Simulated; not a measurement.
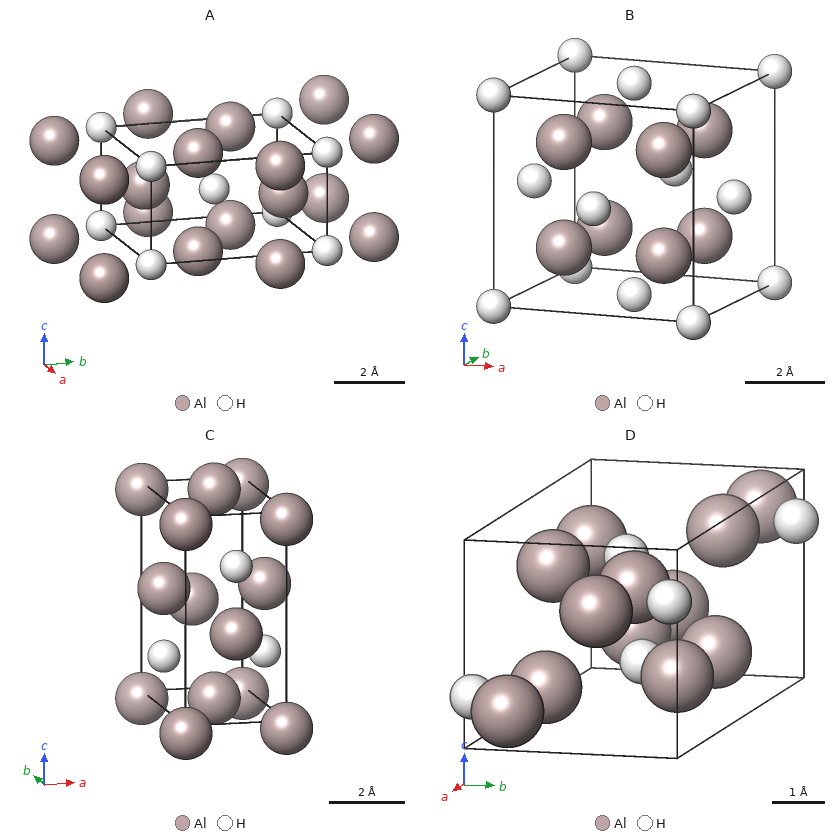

Four structures of Al₂H, each relaxed to rest (conventional cells in solid outline, small ones repeated, each panel with its own scale). Method: DFT PBE, scalar-relativistic, plane waves, PAW, without spin polarisation.

Name the structure in each panel.

A: 6 atoms a cell on a primitive orthorhombic lattice, Pnnm; B: antifluorite, Fm-3m; C: 6 atoms a cell on a primitive orthorhombic lattice, Pmmn; D: 12 atoms a cell on a base-centred orthorhombic lattice, Cmcm.

Rank them by energy, lowest first.

C, then D (+53 meV/atom), A (+62 meV/atom) and B (+348 meV/atom), energies at zero smearing.

Collect the results in a table.

| panel | structure | E − E(lowest) (meV/atom) | volume (Å³/atom) | gap (eV) |
| --- | --- | --- | --- | --- |
| C | Pmmn | 0 | 12.8 | metal |
| D | Cmcm | 53 | 13.6 | metal |
| A | Pnnm | 62 | 12.0 | metal |
| B | Fm-3m | 348 | 13.6 | metal |

Some of these may be structure types tried for this composition rather than known phases, and the most stable form need not be among them. Gaps are taken on the k-mesh, the band path or extra points of each run.

Run times: 4 timed runs behind this (PBE cell relaxation; inputs of 3 to 6 atoms) needed 8 s to 2.1 min of wall time each, on one thread of Intel Xeon 6975P-C (Granite Rapids) or Intel Xeon at 2.7 GHz. The hosts were shared, and the program was a development build.
